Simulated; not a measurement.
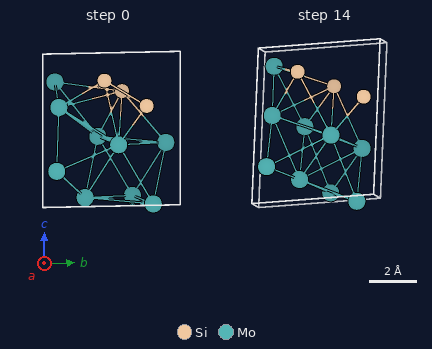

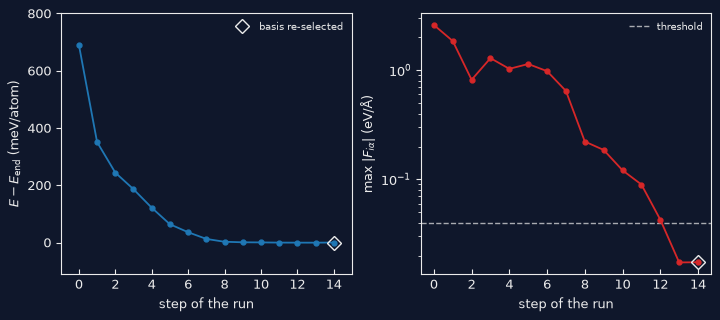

First and last geometry of a relaxation of an amorphous cell of composition SiMo3 (coarse preliminary run), with the history of the run. A ball-and-stick model of the cell of the calculation, seen along the a axis.

Case: atoms packed at random at 1.25 times the crystal's volume.

All numbers below come from DFT PBE, scalar-relativistic, plane waves, PAW.

Input
```yaml
crystal:
  lattice:
    - [5.704221, 0.093412, 0.253757]
    - [0.093412, 5.89835, 0.069628]
    - [0.253757, 0.069628, 6.596019]
  atoms:
    - { symbol: Si, position: [0.9190803538, 0.7561662223, 0.6483215477] }
    - { symbol: Si, position: [0.8118510157, 0.4497008925, 0.8190391715] }
    - { symbol: Si, position: [0.3632107798, 0.577484816, 0.7486001317] }
    - { symbol: Mo, position: [0.6232947535, 0.1179719062, 0.6501172763] }
    - { symbol: Mo, position: [0.05987189, 0.6530833665, 0.0672834648] }
    - { symbol: Mo, position: [0.1687364343, 0.4006336528, 0.4570866703] }
    - { symbol: Mo, position: [0.1071456928, 0.0888587217, 0.8167537235] }
    - { symbol: Mo, position: [0.6720661133, 0.5528055318, 0.3989514468] }
    - { symbol: Mo, position: [0.8656287093, 0.1022247826, 0.2337667729] }
    - { symbol: Mo, position: [0.2794450879, 0.8958701577, 0.4079999022] }
    - { symbol: Mo, position: [0.4522602749, 0.3088452425, 0.0596554572] }
    - { symbol: Mo, position: [0.5627511731, 0.8048767203, 0.0086503103] }
  symmetry: { detect: false }
basis:
  ecutwfc: 420
kpoints:
  mp_grid: { grid: [2, 2, 2], shift: [0.5, 0.5, 0.5] }
hamiltonian:
  xc: pbe
scf:
  occupations: { method: gaussian, width: 0.1 }
  lower_state_search: "off"
output:
  forces: true
  stress: true
  eigenvalues: true
relax:
  adjacent_minimum: "off"
  f_tol: 0.04
  max_steps: 70
  cell: { stress_tol: 0.3 }
```

Launched with:
```bash
dft run input.yaml --threads 2 --pin off --max-ram 5120MiB --backend cpu --events-out ev --progress --plain --runs-dir out
```

Question: What do the curves and the structures tell?

Answer: It converged. Over 13 accepted moves (14 points after the start) the energy falls by 691 meV per atom. Largest force component: 2.6 eV/Å at the start, 0.017 eV/Å at the end. Pressure: −25.05 GPa at the start and 0.00 GPa at the end. The SCF was repeated once at an unchanged geometry on a basis and grid sized afresh for the cell, which shifted the energy by 0.5 meV per atom at most. The largest move relative to the cell is that of Mo7, 0.76 Å along [1 0 1]. By element the largest moves are Mo 0.76 Å, Si 0.69 Å. Cell: a 5.711 → 5.253 Å (−8.0 %), b 5.900 → 5.238 Å (−11.2 %), c 6.601 → 6.710 Å (+1.6 %), α 88.7° → 83.4°, β 85.2° → 82.3°, γ 88.1° → 94.4°. Volume −18.3 %. Some distances before and after: Si1–Mo6 4.233 → 2.590 Å, Si1–Mo4 4.615 → 3.131 Å, Si1–Si2 4.280 → 2.945 Å, Mo4–Mo7 3.056 → 4.334 Å. New near contacts form, among them: Mo10–Mo11 (4.25 → 3.10 Å), Mo4–Mo11 (another periodic image) (4.22 → 3.09 Å), Mo4–Mo8 (3.75 → 3.08 Å), Mo5–Mo7 (3.74 → 3.08 Å). Near contacts open, among them: Mo4–Mo11 (3.03 → 4.18 Å), Mo4–Mo7 (3.06 → 4.33 Å), Mo7–Mo10 (3.03 → 4.18 Å), Si1–Si2 (2.19 → 3.12 Å). Cost: 2.1 min on 2 threads of Intel(R) Xeon(R) Processor @ 2.50GHz (Skylake/Cascade Lake), with other jobs on the host, peak memory 0.53 GiB.

| step | E − E(0), meV/atom | largest force component, eV/Å | pressure, GPa | volume, Å³/atom | note |
| --- | --- | --- | --- | --- | --- |
| 0 | 0.00 | 2.6009 | -25.05 | 18.455 |  |
| 1 | -339.86 | 1.8562 | -9.28 | 16.186 |  |
| 2 | -446.55 | 0.8185 | 6.02 | 14.990 |  |
| 3 | -504.55 | 1.2917 | 6.83 | 14.919 |  |
| 4 | -569.14 | 1.0310 | 0.42 | 15.212 |  |
| 5 | -626.92 | 1.1418 | -2.84 | 15.292 |  |
| 6 | -654.79 | 0.9816 | 0.92 | 15.034 |  |
| 7 | -678.14 | 0.6462 | 0.26 | 15.082 |  |
| 8 | -688.08 | 0.2223 | -0.23 | 15.091 |  |
| 9 | -689.89 | 0.1861 | -0.02 | 15.080 |  |
| 10 | -690.32 | 0.1211 | 0.12 | 15.082 |  |
| 11 | -690.99 | 0.0898 | -0.04 | 15.084 |  |
| 12 | -691.17 | 0.0428 | 0.01 | 15.084 |  |
| 13 | -691.22 | 0.0173 | 0.01 | 15.083 |  |
| 14 | -690.74 | 0.0174 | 0.00 | 15.083 | same geometry, new basis |

Limits of the set-up: the periodic images lie only 5.7 Å apart, so the values are limited by the cell's size.
